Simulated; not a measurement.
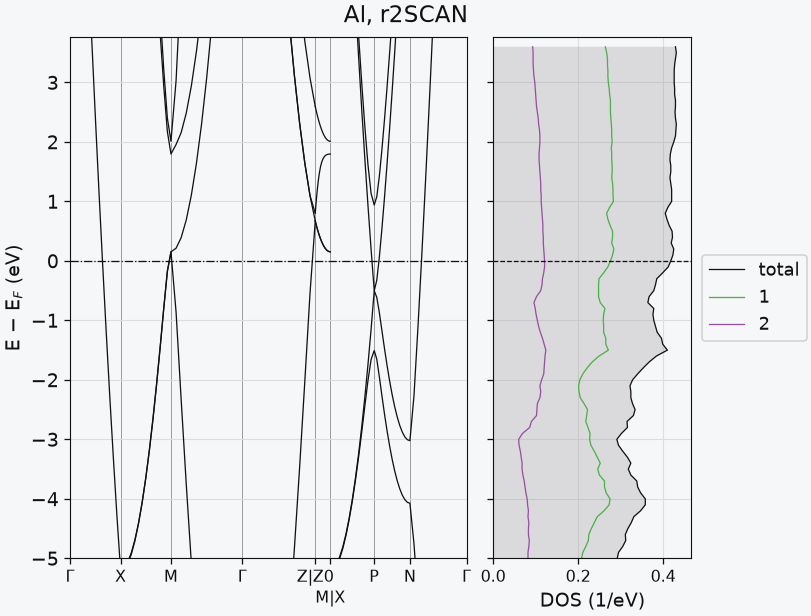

Band structure and density of states. Energies are counted from the Fermi level. The partial curves are projected on Löwdin-orthogonalised atomic shells.

Structure: Al, space group I4/mmm (No. 139), 1 atom in the cell.

Computed with an electronic-structure code: DFT r2SCAN, scalar-relativistic, plane waves, PAW, no spin polarisation, 24×24×24 k mesh.

The numbered curves are projections. Which is which? The candidates: Al 3p, Al 3s.

1 is Al 3p; 2 is Al 3s.

Is there a gap at the Fermi level?

A metal: 3 bands cross the Fermi level along this path.

The structure is an invented one, so it need not be a known or stable phase.

Time and hardware: the r2SCAN single point behind this took 23 s of wall time on one thread of AMD EPYC 9R45 (Zen 5), with a peak memory of 0.59 GiB. The host was shared with other jobs. The program was a development build.
